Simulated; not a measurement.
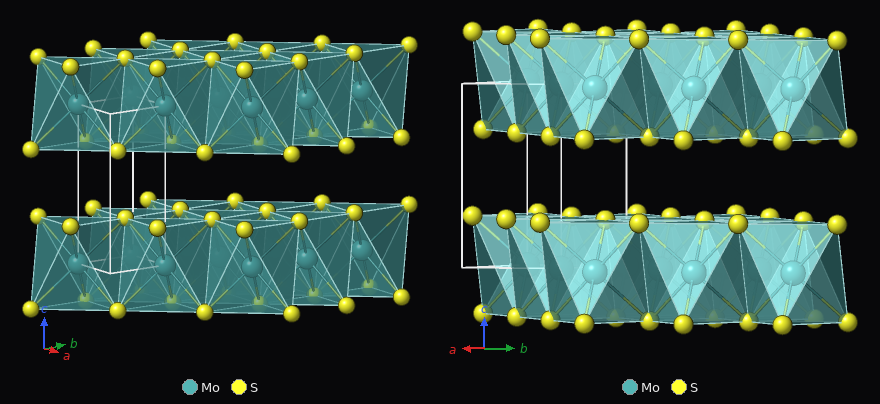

Polyhedra are drawn about Mo (bonds: Mo–S below 2.7 Å); other atoms are plain spheres. Two views of the same piece.

MoS₂ (space group P-3m1, No. 164): the end point of a relaxation with DFT, PBE-D3(BJ), plane waves, PAW; the starting structure was generated, so it need not be a known form of this composition.

Sharing among the drawn polyhedra:

```tsv
site	polyhedron	corner-sharing neighbours	edge-sharing	face-sharing	bond (Å)
Mo	MoS6 octahedron	0	6	0	2.42
```

They form layers of edge-sharing octahedra parallel to (001).

Timing: the PBE-D3(BJ) relaxation behind this (3 atoms in its input) took 16 s on 2 threads of Arm Neoverse V2. The host was shared, and the program was a development build.
